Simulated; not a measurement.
Band-structure calculation, with input and output: HfS2 (part 1 of 2)

System: HfS2 (P-3m1, 3 atoms in the cell).
Method: DFT, r2SCAN, plane waves, PAW, no spin polarisation.

The structure was built on a prototype by a generator. The geometry comes from this level: r2scan-rvv10 (a point of a series of strains).

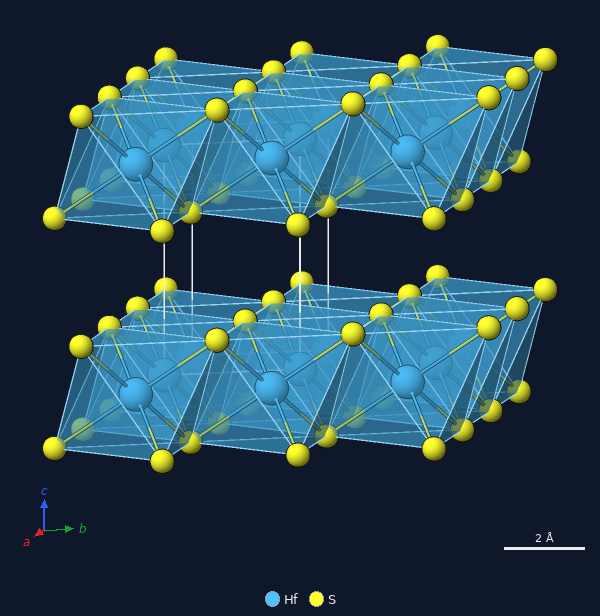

The input geometry (polyhedral view of the cell of the calculation, repeated 2 × 2 × 1, seen slightly off an axis; polyhedra are completed across the faces of the cell).

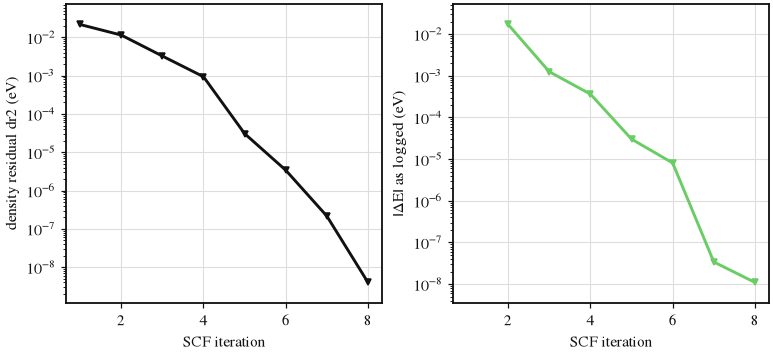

Convergence of the self-consistent field: density residual dr2 and size of the energy change against the SCF iteration. The residual falls at every step.

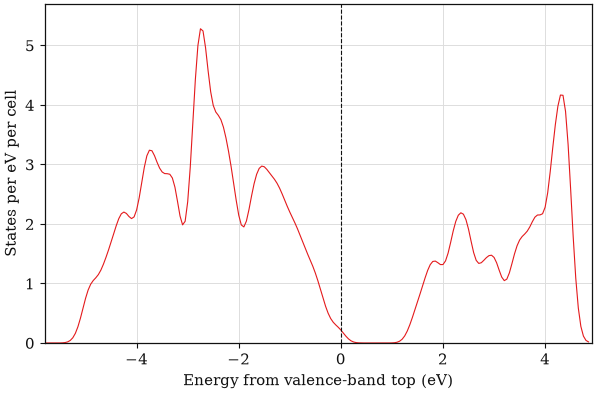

Density of states (the curve is built from the levels of the k mesh with Gaussians 0.3 eV wide, which also blur the band edges), with energies from the valence-band top. There is a gap of 1.34 eV on the k-point mesh. Small ripples come from the finite k-point mesh.

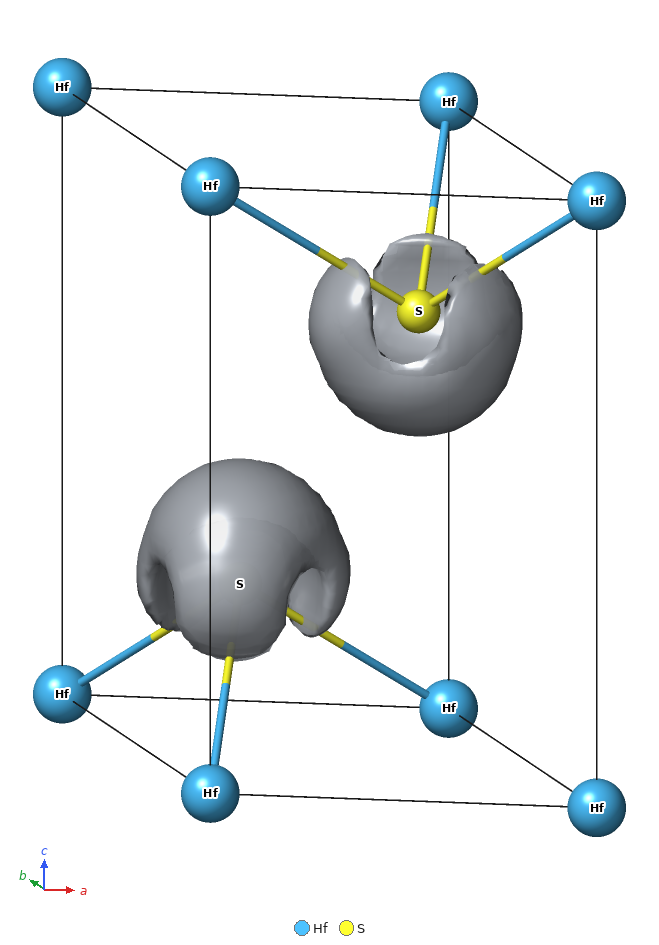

Isosurface of the ELF at 0.85 (grey), seen slightly off an axis. Only the valence region is drawn (cores and ρ < 0.01 e/Å³ removed). Sticks mark near contacts. The outline is the cell set on symmetry axes. Profiles from the grid: Hf–S (2.54 Å): the ELF is about 0.40 at the midpoint. The fields are those of the smooth PAW valence density.

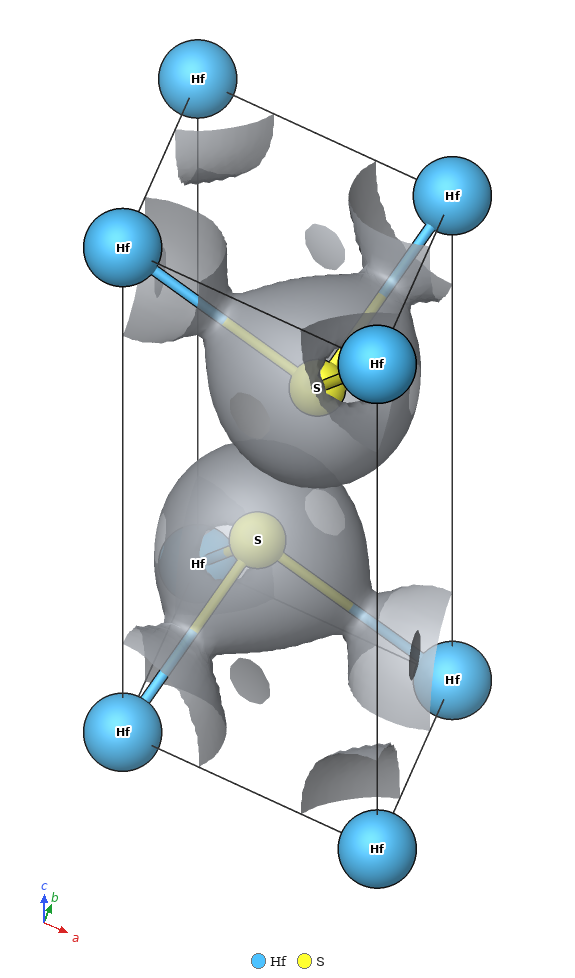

Isosurface of the valence pseudo-density at 0.4 e/Å³ (grey), seen at an oblique angle. Sticks mark near contacts. The outline is the cell set on symmetry axes. At this value the density is joined into sheets; it holds about 85 % of the electrons treated as valence (semicore included). On the grid the lowest density along these lines, outside the cores, is 0.47 e/Å³ (Hf–S, 2.54 Å).

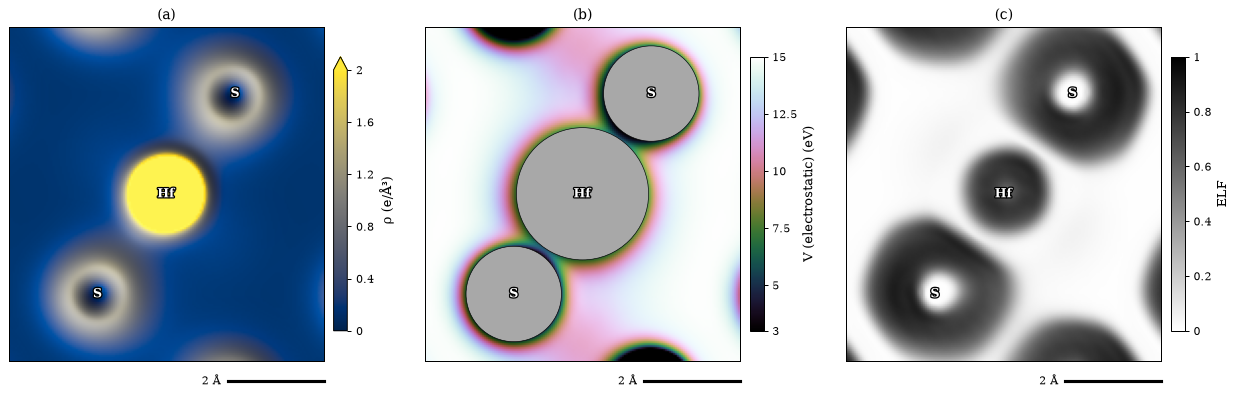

(a) valence electron density; (b) electrostatic potential energy of an electron; (c) ELF on the (110) plane of the conventional cell. Grey discs, where drawn, cover atomic cores. The section cuts through Hf and S sites. Hf–S (2.54 Å): the density is about 0.47 e/Å³ at the midpoint; the ELF is about 0.40 at the midpoint. Away from the nuclei the density in this plane falls to 0.01 e/Å³ at its lowest. The strong features right at Hf lie inside the PAW spheres (semicore, d or f shells) and say nothing about bonding. Outside the cores the potential energy rises away from the atoms and is highest about 2.2 Å from the nearest atoms; outside the discs it spans about 12 eV, and its zero is arbitrary.

These pictures come from the run below.

Input file:
```yaml
crystal:
  lattice:
    - [3.6302959563, 0.0, 0.0]
    - [-1.8151479781, 3.1439285214, 0.0]
    - [0.0, 0.0, 5.8783581538]
  atoms:
    - { symbol: Hf, position: [0.0, 0.0, 0.0] }
    - { symbol: S, position: [0.3333333333, 0.6666666667, 0.2446279711] }
    - { symbol: S, position: [0.6666666667, 0.3333333333, 0.7553720289] }
kpoints:
  mp_grid: { grid: [12, 12, 4] }
  band_path:
    path:
      - [0.0, 0.0, 0.0]
      - [0.5, 0.0, 0.0]
      - [0.3333333333, 0.3333333333, 0.0]
      - [0.0, 0.0, 0.5]
      - [0.5, 0.0, 0.5]
      - [0.3333333333, 0.3333333333, 0.5]
      - [0.0, 0.25, 0.25]
      - [-0.083333, 0.002604, 0.002604]
      - [0.0, 0.5, 0.5]
    npoints: 1
hamiltonian:
  xc: r2scan
scf:
  occupations: { method: fixed }
  n_extra_bands: 4
output:
  forces: true
  stress: true
  eigenvalues: true
  write_density: true
  write_potential: true
  elf: true
  volumetric_format: npy
```

Launched with:
```bash
dft run input.yaml --threads 4 --pin off --max-ram 4608MiB --backend cpu --events-out ev --progress --plain --runs-dir out
```

Output:
```
scf.n_extra_bands = 4 over 19 filled bands (N_el = 38.0): the run solves 23 bands
Engine: dft, aarch64-unknown-linux-gnu
Pseudopotentials: kind: paw
Pseudopotential: Hf, paw, valence charge 26, recommended cutoff 500 eV (meta_gga), Hf.paw
Pseudopotential: S, paw, valence charge 6, recommended cutoff 500 eV (meta_gga), S.paw
Functional definition: r2SCAN
  parameter k0 = 0.174
  parameter k1 = 0.065
  parameter a1 = 4.9479
  exchange = r2scan_x(k0 = k0, k1 = k1, a1 = a1)
  correlation = r2scan_c
Crystal: 3 atoms, lattice volume = 67.092 Å³
Basis set: ecut = 500 eV, 1737 PW (Γ), exchange–correlation on 108×108×180 points (64 copies of the dense FFT grid, shifted against one another)
Bands: 23, of which v1, the nominal top of the filled ones, is band 19 counted from 1 (18 counted from 0)
Symmetry: 12 space group operations
Space group: P-3m1 (ITA 164), of the structure as read, at distance tolerance 4.1e-5 Å
k-points: 69 of 576
Non-local potential: Hf, projectors of the file, l = 0: 3, l = 1: 2, l = 2: 2, l = 3: 3
Non-local potential: S, projectors of the file, l = 0: 2, l = 1: 2, l = 2: 2
PAW form: soft (Blöchl's): semilocal exchange-correlation on the pseudo side does not see the compensation charge
PAW frozen core: Hf, regenerated for the run's functional (the file was generated under x = pbe(κ = 0.804, μ = 0.2195149727645171), c = pbe(β = 0.06672455060314922))
PAW frozen core: S, regenerated for the run's functional (the file was generated under x = pbe(κ = 0.804, μ = 0.2195149727645171), c = pbe(β = 0.06672455060314922))
PAW one-centre angular grid: Hf, 974 points (default); XC on 160 Gauss nodes
PAW one-centre angular grid: S, 302 points (default); XC on 160 Gauss nodes
Initial density: superposition of atomic densities (neutral atoms: chi_scale 0, normalization atom), corrected by the library's trained network
Initial wavefunctions: pseudopotential atomic-orbital guess
Functional: x = r2scan, c = r2scan; τ floored in thin density (d = 2e-4 eV/Å³)
SCF iter   1: F=—  HF=-17550.080234 eV  |F-HF|=—  |Δ(HF+E_count)|=         —  Δρ=6.48e-3  dr2=2.17e-2  dr2_τ=6.19e-2  ethr=1.77e-3  ⟨swp⟩=5.0  Hψ=6116  notcnv=0  defer=128
preconditioner: auto → Resta (q_TF=auto, 2.482 Å⁻¹)  ε∞=5.0  [insulator: Δε(μ)=1.336 eV  Ē_g=12.476 eV  n_scr=22 (ndim 8)  ℏωp=24.8 eV  f_vac=0.073  ε∞_Penn≈5.0]
SCF iter   2: F=—  HF=-17550.097205 eV  |F-HF|=—  |Δ(HF+E_count)|=   1.70e-2  Δρ=3.57e-3  dr2=1.15e-2  dr2_τ=8.10e-4  ethr=5.72e-5  ⟨swp⟩=2.0  Hψ=3593  notcnv=0  defer=133
SCF iter   3: F=—  HF=-17550.095951 eV  |F-HF|=—  |Δ(HF+E_count)|=   1.25e-3  Δρ=2.31e-3  dr2=3.26e-3  dr2_τ=2.16e-4  ethr=3.04e-5  ⟨swp⟩=2.0  Hψ=2628  notcnv=0  defer=135
SCF iter   4: F=—  HF=-17550.096314 eV  |F-HF|=—  |Δ(HF+E_count)|=   3.63e-4  Δρ=1.00e-3  dr2=9.41e-4  dr2_τ=2.10e-5  ethr=8.57e-6  ⟨swp⟩=2.0  Hψ=1728  notcnv=0  defer=135
SCF iter   5: F=—  HF=-17550.096284 eV  |F-HF|=—  |Δ(HF+E_count)|=   3.02e-5  Δρ=1.87e-4  dr2=3.08e-5  dr2_τ=1.60e-6  ethr=2.48e-6  ⟨swp⟩=2.0  Hψ=2086  notcnv=0  defer=135
SCF iter   6: F=—  HF=-17550.096292 eV  |F-HF|=—  |Δ(HF+E_count)|=   8.09e-6  Δρ=4.77e-5  dr2=3.41e-6  dr2_τ=1.94e-7  ethr=8.10e-8  ⟨swp⟩=2.0  Hψ=2640  notcnv=0
SCF iter   7: F=—  HF=-17550.096292 eV  |F-HF|=—  |Δ(HF+E_count)|=   3.41e-8  Δρ=1.23e-5  dr2=2.16e-7  dr2_τ=3.67e-9  ethr=8.97e-9  ⟨swp⟩=2.1  Hψ=2031  notcnv=0
SCF iter   8: F=-17550.096292 eV  HF=-17550.096292 eV  |F-HF|=8.15e-10  |Δ(HF+E_count)|=   1.10e-8  Δρ=1.94e-6  dr2=4.00e-9  dr2_τ=5.42e-10  ethr=2.63e-10  ⟨swp⟩=10.4  Hψ=11766  notcnv=0
SCF 1 converged in 8 iterations: F = -17550.096292 eV  dr2 = 4.00e-9
  greatest PAW one-centre occupation: 0.998 electrons in one spin orbital (limit 2), on the Hf atom at site 0 (counted from 0), in its partial waves of l = 3
NSCF: frozen V_eff on 9 k-points
SCF converged after 8 iterations
Free energy (F): -17550.096292 eV
Harris-Foulkes:  -17550.096292 eV  (|F-HF|=8.15e-10)
Internal energy: -17550.096292 eV  (E = F + TS)
E sigma→0 (E₀):  -17550.096292 eV
Fermi energy:    8.832486 eV
```

Time and hardware: the r2SCAN single point behind this (3 atoms in its input) took 5.1 s (wall time) on 4 threads of Arm Neoverse V1, with a peak memory of 0.57 GiB. The host was shared, and the program was a development build.
